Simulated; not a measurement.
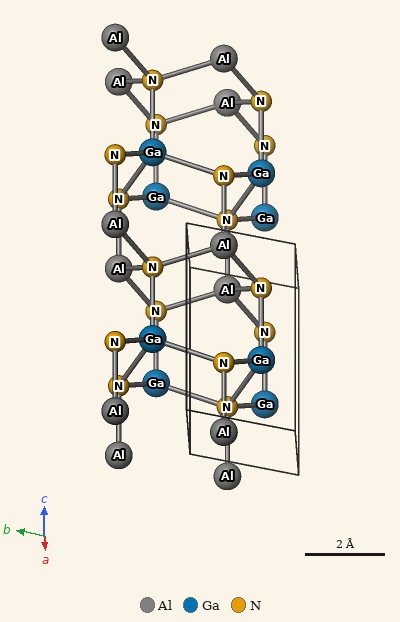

*The structure as given in the input (ball-and-stick view of the cell of the calculation, repeated 2 × 2 × 2, seen at an oblique angle).*

Near neighbours in the crystal (not all of them lie inside the picture): Al has 4 N at 1.89 to 1.90 Å; Ga has 4 N at 1.93 to 1.96 Å; N has 1 Al at 1.89 Å and 3 Ga at 1.93 Å; N has 3 Al at 1.90 Å and 1 Ga at 1.96 Å.

**AlGaN2: GW calculation**

System: AlGaN2 (4 atoms in the cell).
Method: G0W0 on r2SCAN, plane waves, PAW, no spin polarisation.

The structure was built on a prototype by a generator; it need not be a known phase. The geometry comes from this level: r2SCAN. It belongs to a series of runs on one base structure; here: bands and screening cutoff.

## Log
```
Engine: dft, aarch64-unknown-linux-gnu
Pseudopotentials: kind: paw
Pseudopotential: Al, paw, valence charge 3, recommended cutoff 500 eV (meta_gga), Al.paw
Pseudopotential: Ga, paw, valence charge 13, recommended cutoff 500 eV (meta_gga), Ga.paw
Pseudopotential: N, paw, valence charge 5, recommended cutoff 500 eV (meta_gga), N.paw
Functional definition: r2SCAN
  parameter k0 = 0.174
  parameter k1 = 0.065
  parameter a1 = 4.9479
  exchange = r2scan_x(k0 = k0, k1 = k1, a1 = a1)
  correlation = r2scan_c
Crystal: 4 atoms, lattice volume = 43.582 Å³
Basis set: ecut = 500 eV, 1099 PW (Γ), exchange–correlation on 96×96×160 points (64 copies of the dense FFT grid, shifted against one another)
Bands: 17, of which v1, the nominal top of the filled ones, is band 13 counted from 1 (12 counted from 0)
Symmetry: 6 space group operations
Space group: P3m1 (ITA 156), of the structure as read, at distance tolerance 3.5e-5 Å
k-points: 24 of 144 (time reversal used)
Non-local potential: Al, projectors of the file, l = 0: 2, l = 1: 2, l = 2: 1
Non-local potential: Ga, projectors of the file, l = 0: 2, l = 1: 2, l = 2: 3, l = 3: 1
Non-local potential: N, projectors of the file, l = 0: 2, l = 1: 2, l = 2: 1
PAW form: soft (Blöchl's): semilocal exchange-correlation on the pseudo side does not see the compensation charge
PAW frozen core: Al, regenerated for the run's functional (the file was generated under x = pbe(κ = 0.804, μ = 0.2195149727645171), c = pbe(β = 0.06672455060314922))
PAW frozen core: Ga, regenerated for the run's functional (the file was generated under x = pbe(κ = 0.804, μ = 0.2195149727645171), c = pbe(β = 0.06672455060314922))
PAW frozen core: N, regenerated for the run's functional (the file was generated under x = pbe(κ = 0.804, μ = 0.2195149727645171), c = pbe(β = 0.06672455060314922))
PAW one-centre angular grid: Al, 302 points (default); XC on 160 Gauss nodes
PAW one-centre angular grid: Ga, 590 points (default); XC on 160 Gauss nodes
PAW one-centre angular grid: N, 302 points (default); XC on 160 Gauss nodes
Initial density: superposition of atomic densities (neutral atoms: chi_scale 0, normalization atom), corrected by the library's trained network
Initial wavefunctions: pseudopotential atomic-orbital guess
Functional: x = r2scan, c = r2scan; τ floored in thin density (d = 2e-4 eV/Å³)
SCF iter   1: F=—  HF=-5104.739433 eV  |F-HF|=—  |Δ(HF+E_count)|=         —  Δρ=9.95e-3  dr2=2.64e-2  dr2_τ=2.49e-1  ethr=1.77e-3  ⟨swp⟩=4.7  Hψ=1796  notcnv=0  defer=44
preconditioner: auto → none  [insulator: Δε(μ)=3.365 eV  Ē_g=16.751 eV  n_scr=10 (ndim 8)  ℏωp=28.7 eV  f_vac=0.000  ε∞_Penn≈3.9]
SCF iter   2: F=—  HF=-5104.839270 eV  |F-HF|=—  |Δ(HF+E_count)|=   9.98e-2  Δρ=4.54e-3  dr2=5.57e-3  dr2_τ=2.27e-4  ethr=1.02e-4  ⟨swp⟩=3.0  Hψ=1002  notcnv=0  defer=47
SCF iter   3: F=—  HF=-5104.838929 eV  |F-HF|=—  |Δ(HF+E_count)|=   3.41e-4  Δρ=2.81e-3  dr2=1.38e-3  dr2_τ=1.07e-4  ethr=2.14e-5  ⟨swp⟩=2.0  Hψ=733  notcnv=0  defer=47
SCF iter   4: F=—  HF=-5104.838844 eV  |F-HF|=—  |Δ(HF+E_count)|=   8.49e-5  Δρ=6.08e-4  dr2=1.58e-4  dr2_τ=4.59e-5  ethr=5.32e-6  ⟨swp⟩=3.0  Hψ=754  notcnv=0  defer=48
SCF iter   5: F=—  HF=-5104.838823 eV  |F-HF|=—  |Δ(HF+E_count)|=   2.13e-5  Δρ=1.69e-4  dr2=1.20e-5  dr2_τ=1.55e-6  ethr=6.09e-7  ⟨swp⟩=2.0  Hψ=659  notcnv=0  defer=39
SCF iter   6: F=—  HF=-5104.838820 eV  |F-HF|=—  |Δ(HF+E_count)|=   2.79e-6  Δρ=5.55e-5  dr2=9.27e-7  dr2_τ=1.56e-7  ethr=4.60e-8  ⟨swp⟩=2.0  Hψ=592  notcnv=0
SCF iter   7: F=—  HF=-5104.838820 eV  |F-HF|=—  |Δ(HF+E_count)|=   9.72e-9  Δρ=2.39e-5  dr2=1.60e-7  dr2_τ=7.42e-9  ethr=3.56e-9  ⟨swp⟩=2.0  Hψ=557  notcnv=0
SCF iter   8: F=-5104.838820 eV  HF=-5104.838820 eV  |F-HF|=4.66e-10  |Δ(HF+E_count)|=   2.17e-8  Δρ=3.79e-6  dr2=2.10e-9  dr2_τ=1.19e-10  ethr=3.85e-10  ⟨swp⟩=3.9  Hψ=1389  notcnv=0
SCF 1 converged in 8 iterations: F = -5104.838820 eV  dr2 = 2.10e-9
  greatest PAW one-centre occupation: 0.995 electrons in one spin orbital (limit 2), on the Ga atom at site 1 (counted from 0), in its partial waves of l = 2
NSCF: frozen V_eff on 24 k-points
G₀W₀ screening: q 1/24
G₀W₀ screening: q 2/24 (q-point 16)
G₀W₀ screening: q 3/24 (q-point 18)
G₀W₀ screening: q 4/24 (q-point 19)
G₀W₀ screening: q 5/24 (q-point 20)
G₀W₀ screening: q 6/24 (q-point 21)
G₀W₀ screening: q 7/24 (q-point 4)
G₀W₀ screening: q 8/24 (q-point 5)
G₀W₀ screening: q 9/24 (q-point 6)
G₀W₀ screening: q 10/24 (q-point 7)
G₀W₀ screening: q 11/24 (q-point 8)
G₀W₀ screening: q 12/24 (q-point 9)
G₀W₀ screening: q 13/24 (q-point 10)
G₀W₀ screening: q 14/24 (q-point 11)
G₀W₀ screening: q 15/24 (q-point 13)
G₀W₀ screening: q 16/24 (q-point 15)
G₀W₀ screening: q 17/24
G₀W₀ screening: q 18/24 (q-point 23)
G₀W₀ screening: q 19/24 (q-point 12)
G₀W₀ screening: q 20/24 (q-point 14)
G₀W₀ screening: q 21/24 (q-point 2)
G₀W₀ screening: q 22/24
G₀W₀ screening: q 23/24 (q-point 24)
G₀W₀ screening: q 24/24 (q-point 3)
G₀W₀ self-energy: k 1/16
G₀W₀ self-energy: k 2/16
G₀W₀ self-energy: k 3/16
G₀W₀ self-energy: k 4/16
G₀W₀ self-energy: k 5/16
G₀W₀ self-energy: k 6/16
G₀W₀ self-energy: k 7/16
G₀W₀ self-energy: k 8/16
G₀W₀ self-energy: k 9/16
G₀W₀ self-energy: k 10/16
G₀W₀ self-energy: k 11/16
G₀W₀ self-energy: k 12/16
G₀W₀ self-energy: k 13/16
G₀W₀ self-energy: k 14/16
G₀W₀ self-energy: k 15/16
G₀W₀ self-energy: k 16/16
SCF converged after 8 iterations
Free energy (F): -5104.838820 eV
Harris-Foulkes:  -5104.838820 eV  (|F-HF|=4.66e-10)
Internal energy: -5104.838820 eV  (E = F + TS)
E sigma→0 (E₀):  -5104.838820 eV
Fermi energy:    8.317768 eV
--- Per-component energies (eV) ---
  E_band       = -11.348975
  E_kinetic    = 407.722899
  E_local      = -2562.520992  (includes V_loc(G=0)·N_el)
  E_nonlocal   = 530.731174
  E_hartree    = 1168.607574
  E_xc         = -220.676900
  E_vxc        = -262.876197  (∫ρ·V_xc dr)
  E_paw        = -2739.774572  (= ΣΔE_a)
  E_vpaw       = -475.865179  (= ΣTr[D̂ρ^β])
  E_aug_tail   = -0.000006  (compensation charges beyond the density's cutoff)
  E_vtau       = 14.245244  (kinetic-family band-sum trace: ∫τ·v_τ [+ j·A + Jᵃ·Aᵃ] dr)
  E_ewald      = -1688.155691
  E_core_change = -0.772307  (= ΣΔE_core)
  E_smearing   = -0.000000  (= −TS)
  E_closure    = -0.000000  (closes the sum)
  Σ components = -5104.838820   (vs F -5104.838820, Δ=0.00e0)
--- Band table (eV; the first three rows and the last of 24) ---
  k-point 0: bands = ["-8.1617", "-6.7972", "-5.2560", "-5.2560", "-4.9612", "-4.9612", "-4.3278", "1.6104", "7.1489", "7.1489", "8.1906", "8.3178", "8.3178", "11.7118", "14.5703", "18.8758", "19.6506"]
  k-point 1: bands = ["-7.9725", "-6.9283", "-5.2561", "-5.2561", "-4.9619", "-4.9619", "-4.6490", "2.4922", "6.9132", "7.2349", "7.2349", "8.2248", "8.2248", "12.7486", "14.6777", "18.4945", "19.6013"]
  k-point 2: bands = ["-7.6551", "-7.1940", "-5.2562", "-5.2562", "-4.9625", "-4.9625", "-4.9274", "4.0141", "5.1777", "7.3413", "7.3413", "8.1113", "8.1113", "13.8037", "14.6377", "18.1137", "18.8167"]
  k-point 23: bands = ["-6.9521", "-6.0716", "-5.1475", "-5.0386", "-4.9844", "-4.5350", "-3.4569", "2.1587", "3.2778", "4.0394", "4.2883", "6.9579", "7.1887", "15.5622", "15.9125", "16.2931", "16.6082"]
--- G₀W₀: contour deformation, 6 samples at zero and on the imaginary axis and 2 off it, 144 q-points, 163 empty bands' worth ---
  eigenvalues of the whole cell's RPA ε∞ on this k-mesh (on a slab, of 1 + 4πα/V) = 4.4241, 4.4241, 4.4692; static W/v taken at q = 0 is 0.225386
  gw.qp_kpoints: band_edges: 16 of 24 stored k-points solved, in 1 pass; an edge of the gap read off the rows below is read off those points alone
    valence top: of the k-points left out ik 5 came nearest to being solved in a further pass, in band 13 (counted from 1, as in the quasiparticle table): it holds the edge there only if its correction is more favourable than any solved in that band by at least 0.631 eV; those differ by 0.302 eV
    conduction bottom: of the k-points left out ik 18 came nearest to being solved in a further pass, in band 14 (counted from 1, as in the quasiparticle table): it holds the edge there only if its correction is more favourable than any solved in that band by at least 2.238 eV; those differ by 0.520 eV
    ik  band        ε_KS         Σx   Σc(E_QP)       V_xc       Z   E_QP_lin       E_QP  E_QP is
     0    12      8.3178   -23.4017     2.9672   -19.8914  0.7917     7.7722     7.7746  root
     0    13      8.3178   -23.4017     2.9672   -19.8914  0.7917     7.7722     7.7746  root
     0    14     11.7118   -10.5871    -3.8101   -15.0144  0.8242    12.3313    12.3290  root
     0    15     14.5703    -8.6433    -4.3359   -13.5278  0.8301    15.1211    15.1188  root
     1    12      8.2248   -23.4216     2.9896   -19.8792  0.7914     7.6694     7.6720  root
     1    13      8.2248   -23.4216     2.9896   -19.8792  0.7914     7.6694     7.6720  root
     1    14     12.7486   -11.0207    -3.8860   -15.5832  0.8180    13.4282    13.4252  root
     1    15     14.6777    -8.7235    -4.3503   -13.6484  0.8261    15.2548    15.2523  root
     2    12      8.1113   -23.4794     3.0114   -19.9059  0.7911     7.5465     7.5492  root
     2    13      8.1113   -23.4794     3.0114   -19.9059  0.7911     7.5465     7.5492  root
     2    14     13.8037   -10.6706    -4.3186   -15.7345  0.8159    14.5532    14.5490  root
     2    15     14.6377    -9.0943    -4.2541   -13.9636  0.8171    15.2560    15.2529  root
     3    12      7.9925   -22.6837     3.0090   -19.0918  0.7905     7.4067     7.4097  root
     3    13      8.0743   -23.0974     3.0196   -19.5062  0.7910     7.5000     7.5028  root
     3    14     13.1351   -10.9165    -3.9361   -15.5437  0.8159    13.8294    13.8262  root
     3    15     15.7014    -8.7862    -4.5037   -13.9051  0.8231    16.3197    16.3165  root
     4    12      7.7021   -22.6731     3.0684   -18.9836  0.7900     7.0775     7.0810  root
     4    13      7.8912   -22.9878     3.0440   -19.3543  0.7905     7.2986     7.3017  root
     4    14     13.6937   -10.5952    -4.1037   -15.4034  0.8141    14.4019    14.3982  root
     4    15     15.7925    -8.9257    -4.5380   -14.0960  0.8190    16.4282    16.4247  root
     6    12      7.5755   -22.4133     3.0795   -18.6990  0.7897     6.9370     6.9407  root
     6    13      7.9322   -23.0857     3.0462   -19.4520  0.7907     7.3416     7.3446  root
     6    14     13.6541   -10.5411    -4.0883   -15.3277  0.8143    14.3560    14.3524  root
     6    15     15.7458    -8.9132    -4.5510   -14.1053  0.8173    16.3905    16.3869  root
     7    12      7.1522   -21.8844     3.1185   -18.0920  0.7882     6.4739     6.4783  root
     7    13      7.6222   -22.6589     3.1184   -18.9171  0.7895     6.9952     6.9988  root
     7    14     14.4525    -8.8757    -4.2909   -13.7213  0.8228    15.0096    15.0072  root
     7    15     15.1725    -7.6670    -4.4055   -12.5971  0.8237    15.6992    15.6969  root
     8    12      7.3240   -22.3628     3.1438   -18.5654  0.7882     6.6663     6.6704  root
     8    13      7.3571   -22.4471     3.1551   -18.6418  0.7887     6.7029     6.7069  root
     8    14     13.7642    -7.6055    -4.1882   -12.2317  0.8322    14.2036    14.2022  root
     8    15     15.3629    -8.0819    -4.3566   -12.8998  0.8242    15.8259    15.8241  root
     9    12      6.6312   -21.5787     3.3384   -17.4812  0.7856     5.8661     5.8721  root
     9    13      6.9501   -22.4088     3.2025   -18.5331  0.7871     6.2723     6.2768  root
     9    14     14.0865    -7.8222    -4.2175   -12.5159  0.8281    14.5644    14.5627  root
     9    15     14.4175    -8.2370    -4.1755   -12.8571  0.8281    14.8635    14.8620  root
    10    12      7.1511   -21.9749     3.1509   -18.1564  0.7878     6.4792     6.4835  root
    10    13      7.3892   -22.5273     3.1543   -18.7243  0.7888     6.7366     6.7405  root
    10    14     13.9737    -8.9216    -4.1676   -13.6201  0.8258    14.5066    14.5046  root
    10    15     14.9852    -6.9835    -4.3307   -11.7242  0.8282    15.3967    15.3953  root
    11    12      6.2011   -20.9023     3.2115   -16.9159  0.7854     5.4196     5.4262  root
    11    13      7.4133   -22.4901     3.1620   -18.6822  0.7887     6.7636     6.7674  root
    11    14     14.1847    -6.6540    -4.1684   -11.1706  0.8358    14.5337    14.5329  root
    11    15     14.7351    -8.9866    -4.1735   -13.6369  0.8258    15.2136    15.2119  root
    12    12      6.7610   -21.6468     3.1838   -17.7519  0.7869     6.0448     6.0499  root
    12    13      7.1369   -22.2886     3.2043   -18.4089  0.7878     6.4572     6.4616  root
    12    14     13.4435    -7.6405    -4.0516   -12.0928  0.8345    13.8452    13.8441  root
    12    15     14.5439    -7.6765    -4.1897   -12.2434  0.8327    14.9221    14.9211  root
    13    12      6.6387   -22.1861     3.2885   -18.1835  0.7856     5.9195     5.9247  root
    13    13      6.8509   -22.2566     3.1641   -18.3857  0.7877     6.1391     6.1440  root
    13    14     13.4486    -7.4661    -4.0921   -11.9769  0.8329    13.8685    13.8673  root
    13    15     13.9621    -8.2205    -4.0699   -12.6729  0.8337    14.3456    14.3446  root
    19    12      6.7685   -21.8551     3.3279   -17.8330  0.7845     6.0693     6.0743  root
    19    13      7.0265   -21.9999     3.0662   -18.2527  0.7890     6.3411     6.3455  root
    19    14     14.4259    -7.9137    -4.2477   -12.6622  0.8269    14.9286    14.9267  root
    19    15     14.9495    -8.3711    -4.2312   -13.0619  0.8248    15.4108    15.4091  root
    21    12      5.5956   -21.6970     3.6538   -17.2523  0.7761     4.7969     4.8048  root
    21    13      5.6255   -21.4391     3.5059   -17.0880  0.7806     4.7717     4.7803  root
    21    14     13.8523    -5.9425    -4.0566   -10.2241  0.8398    14.0776    14.0772  root
    21    15     17.3469    -8.2274    -4.8001   -13.5980  0.7976    17.9211    17.9174  root
    23    12      6.9579   -22.1103     3.3644   -18.0798  0.7839     6.2874     6.2919  root
    23    13      7.1887   -21.9928     2.9958   -18.3410  0.7900     6.5287     6.5327  root
    23    14     15.5622    -8.8583    -4.5691   -14.0773  0.8275    16.2154    16.2120  root
    23    15     15.9125    -6.9055    -4.4853   -11.8375  0.8152    16.3610    16.3592  root
```

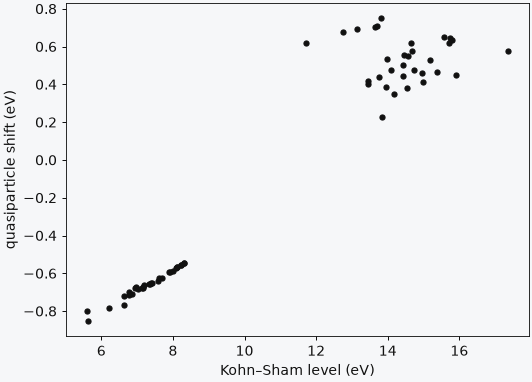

*Quasiparticle corrections (linearised) against the Kohn–Sham levels, for the bands and k-points computed.*

On this mesh the gap goes from 3.39 to 4.55 eV.

This output came from the following input.

## Input
```yaml
crystal:
  lattice:
    - [3.1434252277, 0.0, 0.0]
    - [-1.5717126138, 2.7222861021, 0.0]
    - [0.0, 0.0, 5.0929780128]
  atoms:
    - { symbol: Al, position: [0.3333333333, 0.6666666667, -0.0027286699] }
    - { symbol: Ga, position: [0.6666666667, 0.3333333333, 0.4992736219] }
    - { symbol: "N", position: [0.3333333333, 0.6666666667, 0.3690348424] }
    - { symbol: "N", position: [0.6666666667, 0.3333333333, 0.8844202056] }
kpoints:
  mp_grid: { grid: [6, 6, 4] }
hamiltonian:
  xc: r2scan
scf:
  occupations: { method: fixed }
gw:
  n_empty_bands: 163
  ecut_chi: 140
  qp_bands: [v2, c2]
  qp_kpoints: band_edges
  screening: { model: contour_deformation }
```

Launched with:
```bash
dft run input.yaml --threads 2 --pin off --max-ram 3686MiB --backend cpu --events-out ev --progress --plain --runs-dir out
```

## Results in brief

| quantity | value |
| --- | --- |
| outcome | converged |
| space group (tolerance 0.01 Å) | P3m1 (156) |
| electrons treated | 26 |
| free energy | −5104.8388 eV |
| Fermi energy | 8.318 eV |
| gap on the k-point mesh | 3.39 eV |
| quasiparticle gap on the mesh | 4.55 eV |
| hardware | 2 threads of Arm Neoverse V2, 24 GiB of memory available, shared host |
| wall time | 3.6 min (CPU time 7.1 min) |
| peak memory | 0.57 GiB |

## Remarks

The GW levels are not extrapolated in basis or mesh.
